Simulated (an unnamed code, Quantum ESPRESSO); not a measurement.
# 1T-GeCl2, 1 layer: capacitance across a vacuum gap, part 4 of 5

How does the Fermi level of 1T-GeCl2, 1 layer move as charge is added against a counter-electrode?

Quantum ESPRESSO 7.5; plane-wave DFT, PBE, GBRV ultrasoft pseudopotentials; geometry by the unnamed code with PAW datasets.

So far. Step 8 (Ground state: charge 0.048 e): The electrode's potential over the Fermi level goes from 8.252 to 9.631 eV, the far face's from 6.892 to 6.903 eV. Step 8 (Ground state: charge 0.048 e): Gauss's law asks for a slope of 180.95 q/A = 0.647 eV/Å in the gap; the run gives 0.645.

## (10) Self-consistent run: between two electrodes with a field of 0.002 Ry/bohr

bc2 puts electrodes at both ends of the cell; esm_efield times the cell length sets the bias between them, and the slab stays neutral.

The input, bc2.in:

```
&control
  prefix = 'bc2'
  outdir = './out'
  pseudo_dir = './pseudo'
  calculation = 'scf'
  tprnfor = .true.
/
&system
  ibrav = 0
  nat = 3
  ntyp = 2
  ecutwfc = 40
  ecutrho = 200
  occupations = 'smearing'
  smearing = 'fd'
  degauss = 0.004
  assume_isolated = 'esm'
  esm_bc = 'bc2'
  esm_efield = 0.002
/
&electrons
  conv_thr = 1e-07
  mixing_beta = 0.4
  electron_maxstep = 120
  mixing_mode = 'local-TF'
/
ATOMIC_SPECIES
  Cl  35.4500  cl_pbe_v1.4.uspp.F.UPF
  Ge  72.6300  ge_pbe_v1.4.uspp.F.UPF
CELL_PARAMETERS angstrom
  3.93863104094506 -0.00000000000000 0.00000000000000
  -1.96931552047253 3.41095453759237 -0.00000000000000
  0.00000000000000 -0.00000000000000 18.58830051540000
ATOMIC_POSITIONS crystal
  Cl  0.666666666667 0.333333333333 -0.079114787391
  Ge  0.000000000000 0.000000000000 0.000000221571
  Cl  0.333333333333 0.666666666667 0.079114787391
K_POINTS automatic
  36 36 1 0 0 0
```

The run is started by

```console
> OMP_NUM_THREADS=1 mpirun -n 4 pw.x -nk 4 -in bc2.in > bc2.out
```

Log:

```text
[banner, memory and clock lines left out]
Program PWSCF v.7.5 starts
[citation notice left out]

[...]
Message from routine setup:
[...]
bravais-lattice index     =            0
     lattice parameter (alat)  =       7.4429  a.u.
     unit-cell volume          =    1685.2235 (a.u.)^3
     number of atoms/cell      =            3
     number of atomic types    =            2
     number of electrons       =        28.00
     number of Kohn-Sham states=           18
     kinetic-energy cutoff     =      40.0000  Ry
     charge density cutoff     =     200.0000  Ry
     scf convergence threshold =      1.0E-07
     mixing beta               =       0.4000
     number of iterations used =            8  local-TF  mixing
     Exchange-correlation=  SLA  PW   PBX  PBC
                           (   1   4   3   4   0   0   0)

     Effective Screening Medium Method
     Boundary Conditions: Metal-Slab-Metal
     total charge in unit cell        =   0.0000
     field strength                   =   0.0020 Ry/a.u.
     grid points for fit at edges     =        4

[...]
PseudoPot. # 1 for Cl read from file:
     ./pseudo/cl_pbe_v1.4.uspp.F.UPF
     Pseudo is Ultrasoft + core correction, Zval =  7.0
     Generated by new atomic code, or converted to UPF format
     Using radial grid of  909 points,  6 beta functions with:
                l(1) =   0
                l(2) =   0
                l(3) =   1
                l(4) =   1
                l(5) =   2
                l(6) =   2
     Q(r) pseudized with  8 coefficients,  rinner =    1.300   1.300   1.300
                                                       1.300   1.300

     PseudoPot. # 2 for Ge read from file:
     ./pseudo/ge_pbe_v1.4.uspp.F.UPF
     Pseudo is Ultrasoft + core correction, Zval = 14.0
     Generated by new atomic code, or converted to UPF format
     Using radial grid of  873 points,  6 beta functions with:
                l(1) =   0
                l(2) =   0
                l(3) =   1
                l(4) =   1
                l(5) =   2
                l(6) =   2
     Q(r) pseudized with  8 coefficients,  rinner =    1.400   1.400   1.400
                                                       1.400   1.400

     atomic species   valence    mass     pseudopotential
     Cl                7.00    35.45000     Cl( 1.00)
     Ge               14.00    72.63000     Ge( 1.00)

      6 Sym. Ops. (no inversion) found

[...]
number of k points=   127  Fermi-Dirac smearing, width (Ry)=  0.0040

     Number of k-points >= 100: set verbosity='high' to print them.

     Dense  grid:    80499 G-vectors     FFT dimensions: (  36,  36, 160)

     Smooth grid:    57387 G-vectors     FFT dimensions: (  30,  30, 144)

     Initial potential from superposition of free atoms

     starting charge      27.9991, renormalised to      28.0000

     negative rho (up, down):  2.899E-02 0.000E+00
     Starting wfcs are   17 randomized atomic wfcs +    1 random wfcs

     Self-consistent Calculation

     iteration #  1     ecut=    40.00 Ry     beta= 0.40
     Davidson diagonalization with overlap
     c_bands:  1 eigenvalues not converged
     ethr =  1.00E-02,  avg # of iterations = 16.1

     Threshold (ethr) on eigenvalues was too large:
     Diagonalizing with lowered threshold

     Davidson diagonalization with overlap
     ethr =  5.51E-04,  avg # of iterations =  3.8

     negative rho (up, down):  3.069E-02 0.000E+00

     total energy              =    -280.38919698 Ry
     estimated scf accuracy    <       0.14519050 Ry

     iteration #  2     ecut=    40.00 Ry     beta= 0.40
[...]
negative rho (up, down):  3.474E-02 0.000E+00

[...]
total energy              =    -280.35732222 Ry
     estimated scf accuracy    <       0.07535879 Ry

     iteration #  3     ecut=    40.00 Ry     beta= 0.40
[...]
c_bands:  1 eigenvalues not converged
     c_bands:  1 eigenvalues not converged
     c_bands:  1 eigenvalues not converged
     c_bands:  1 eigenvalues not converged
     c_bands:  1 eigenvalues not converged
     c_bands:  1 eigenvalues not converged
     c_bands:  1 eigenvalues not converged
[...]
negative rho (up, down):  3.317E-02 0.000E+00

[...]
total energy              =    -280.39769499 Ry
     estimated scf accuracy    <       0.01146844 Ry

     iteration #  4     ecut=    40.00 Ry     beta= 0.40
[...]
c_bands:  1 eigenvalues not converged
     c_bands:  1 eigenvalues not converged
     c_bands:  1 eigenvalues not converged
     c_bands:  1 eigenvalues not converged
     c_bands:  1 eigenvalues not converged
     c_bands:  1 eigenvalues not converged
     c_bands:  1 eigenvalues not converged
     c_bands:  1 eigenvalues not converged
     c_bands:  1 eigenvalues not converged
     c_bands:  1 eigenvalues not converged
     c_bands:  1 eigenvalues not converged
     c_bands:  1 eigenvalues not converged
     c_bands:  1 eigenvalues not converged
     c_bands:  1 eigenvalues not converged
     c_bands:  1 eigenvalues not converged
     c_bands:  1 eigenvalues not converged
     c_bands:  1 eigenvalues not converged
     c_bands:  1 eigenvalues not converged
     c_bands:  1 eigenvalues not converged
     c_bands:  1 eigenvalues not converged
     c_bands:  1 eigenvalues not converged
     c_bands:  1 eigenvalues not converged
     c_bands:  1 eigenvalues not converged
[...]
negative rho (up, down):  3.281E-02 0.000E+00

[...]
total energy              =    -280.40280625 Ry
     estimated scf accuracy    <       0.00489617 Ry

     iteration #  5     ecut=    40.00 Ry     beta= 0.40
[...]
c_bands:  1 eigenvalues not converged
     c_bands:  1 eigenvalues not converged
     c_bands:  1 eigenvalues not converged
     c_bands:  1 eigenvalues not converged
     c_bands:  1 eigenvalues not converged
     c_bands:  1 eigenvalues not converged
     c_bands:  1 eigenvalues not converged
     c_bands:  1 eigenvalues not converged
     c_bands:  1 eigenvalues not converged
     c_bands:  1 eigenvalues not converged
     c_bands:  1 eigenvalues not converged
     c_bands:  1 eigenvalues not converged
     c_bands:  1 eigenvalues not converged
     c_bands:  1 eigenvalues not converged
     c_bands:  1 eigenvalues not converged
     c_bands:  1 eigenvalues not converged
     c_bands:  1 eigenvalues not converged
     c_bands:  1 eigenvalues not converged
     c_bands:  1 eigenvalues not converged
[...]
negative rho (up, down):  2.993E-02 0.000E+00

[...]
total energy              =    -280.39971912 Ry
     estimated scf accuracy    <       0.00646875 Ry

     iteration #  6     ecut=    40.00 Ry     beta= 0.40
[...]
c_bands:  1 eigenvalues not converged
     c_bands:  1 eigenvalues not converged
     c_bands:  1 eigenvalues not converged
     c_bands:  1 eigenvalues not converged
     c_bands:  1 eigenvalues not converged
     c_bands:  1 eigenvalues not converged
     c_bands:  1 eigenvalues not converged
     c_bands:  1 eigenvalues not converged
[...]
negative rho (up, down):  2.988E-02 0.000E+00

[...]
total energy              =    -280.40245996 Ry
     estimated scf accuracy    <       0.00168083 Ry

[...]
iteration # 24     ecut=    40.00 Ry     beta= 0.40
[...]
negative rho (up, down):  2.847E-02 0.000E+00

[...]
total energy              =    -280.40254844 Ry
     estimated scf accuracy    <       0.00000224 Ry

     iteration # 25     ecut=    40.00 Ry     beta= 0.40
[...]
negative rho (up, down):  2.849E-02 0.000E+00

[...]
total energy              =    -280.40254257 Ry
     estimated scf accuracy    <       0.00000301 Ry

     iteration # 26     ecut=    40.00 Ry     beta= 0.40
[...]
negative rho (up, down):  2.844E-02 0.000E+00

[...]
total energy              =    -280.40254788 Ry
     estimated scf accuracy    <       0.00000012 Ry

     iteration # 27     ecut=    40.00 Ry     beta= 0.40
[...]
negative rho (up, down):  2.842E-02 0.000E+00

[...]
End of self-consistent calculation

     Number of k-points >= 100: set verbosity='high' to print the bands.

     the Fermi energy is    -5.0826 ev

!    total energy              =    -280.40255253 Ry
     estimated scf accuracy    <       0.00000005 Ry
     smearing contrib. (-TS)   =      -0.00000000 Ry
     internal energy E=F+TS    =    -280.40255253 Ry

     The total energy is F=E-TS. E is the sum of the following terms:
     one-electron contribution =   -3246.41128359 Ry
     hartree contribution      =    1630.48431929 Ry
     xc contribution           =     -76.98935932 Ry
     ewald contribution        =    1412.51377108 Ry

     convergence has been achieved in  27 iterations

     negative rho (up, down):  2.842E-02 0.000E+00

     Forces acting on atoms (cartesian axes, Ry/au):

     atom    1 type  1   force =     0.00000000    0.00000000    0.00073613
     atom    2 type  2   force =     0.00000000    0.00000000   -0.00121153
     atom    3 type  1   force =     0.00000000    0.00000000    0.00052827

     Total force =     0.001513     Total SCF correction =     0.000654
     SCF correction compared to forces is large: reduce conv_thr to get better values

[...]
```

This step gave:

```
Fermi energy                                                   : -5.083 eV
slope of the potential below                                   : -0.06640 eV/Å
vacuum line at the lower end of the cell, over the Fermi level : 6.039 eV
slope of the potential above                                   : -0.06638 eV/Å
vacuum line at the upper end of the cell, over the Fermi level : 5.083 eV
```

Electrostatic potential energy of an electron; zero at the Fermi level, which the smearing puts inside the gap. Table of potential energy, planar mean by z:

```csv
z (Å),"potential energy, planar mean (eV)"
-9,6.02
-8,5.95
-7,5.89
-6,5.82
-5,5.75
-4,5.68
-3,5.42
-2,-0.236
-1,-3.98
0,-5.95
1,-4.00
2,-0.278
3,5.30
4,5.43
5,5.37
6,5.30
7,5.23
8,5.17
9,5.10
```

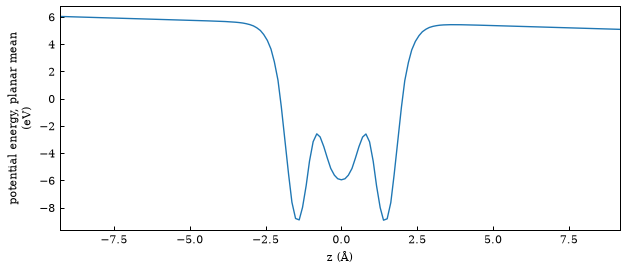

Potential energy, planar mean, plotted against z.

The set field of 0.051 V/Å over 18.6 Å is a bias of 0.96 V; the two ends of the cell differ by 0.96 eV. The slope in the vacuum is 0.066 eV/Å in size, more than the set field, because the slab carries little of the drop.

(Continued in part 5 of 5.)

[Logs are printed without paths, hosts, clocks, repeated set-up lines and the standing remarks that a program may print on its own settings, such as how far it seeks lower states.]

[Hosts, paths, dates, database ids (printed as entryN), source tags and the programs' standing remarks are cut or masked in the printed files.]

[Maps of the electrostatic potential energy from the unnamed code leave out the sawtooth potential of an applied field or a dipole correction, so their vacuum need not be flat; planar profiles and work functions include it.]
